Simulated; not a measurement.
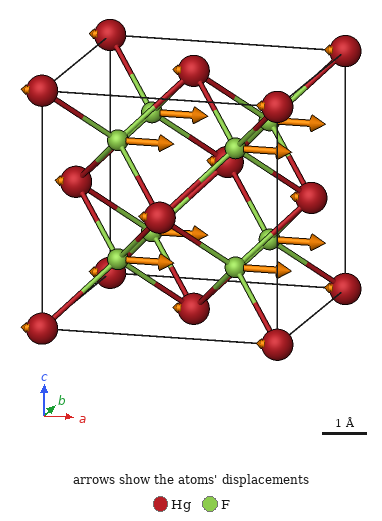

One vibrational mode of a crystal of HgF$_{2}$ (a generated structure) at the zone centre. The orange arrows give the relative displacements of the atoms. The picture is a ball-and-stick view of the conventional cell (4 times the calculation's cell), seen slightly off an axis. Lengths and directions refer to the drawn axes.

These are results of DFT PBE, scalar-relativistic, plane waves, PAW, not measurements.

Input file:
```yaml
crystal:
  lattice:
    - [0.0, 2.8221457654, 2.8221457654]
    - [2.8221457654, 0.0, 2.8221457654]
    - [2.8221457654, 2.8221457654, 0.0]
  atoms:
    - { symbol: Hg, position: [0.0, 0.0, 0.0] }
    - { symbol: F, position: [0.75, 0.75, 0.75] }
    - { symbol: F, position: [0.25, 0.25, 0.25] }
basis:
  ecutwfc: 420
kpoints:
  mp_grid: { grid: [8, 8, 8] }
hamiltonian:
  xc: pbe
scf:
  occupations: { method: fixed }
output:
  eigenvalues: true
phonons:
  method: dfpt
  dielectric: true
  rigid_motions: translations
  eigenvectors: true
  qmesh: [2, 2, 2]
  temperatures: { t_max: 1000, t_step: 100 }
  qpath:
    path:
      - [[0.0, 0.0, 0.0], [0.5, 0.0, 0.5], [0.625, 0.25, 0.625]]
      - [[0.375, 0.375, 0.75], [0.0, 0.0, 0.0], [0.5, 0.5, 0.5], [0.5, 0.25, 0.75], [0.5, 0.0, 0.5]]
    npoints: 8
```

Command:
```bash
dft run input.yaml --threads 1 --pin off --max-ram 2048MiB --backend cpu --events-out ev --progress --plain --runs-dir out
```

Frequencies are those without the non-analytic (LO–TO) term.

Q: What mode is this, and where does it lie in the spectrum?

A: This is the T₁u mode (triply degenerate; one member of the set is drawn) at 164 cm⁻¹, the lowest optical level, infrared-active by symmetry. The F sublattice moves against the Hg sublattice, along a; the kinetic energy is shared as F 84 %, Hg 16 %. Its infrared intensity is 16 (D/Å)²/amu for the set. The value is the transverse one; the longitudinal partner lies at 306 cm⁻¹.

Time and hardware: the PBE phonon run behind this took 2.7 min (wall time) on one thread of Arm Neoverse V2, with a peak memory of 0.7 GiB. The host was shared with other jobs. The program was a development build.
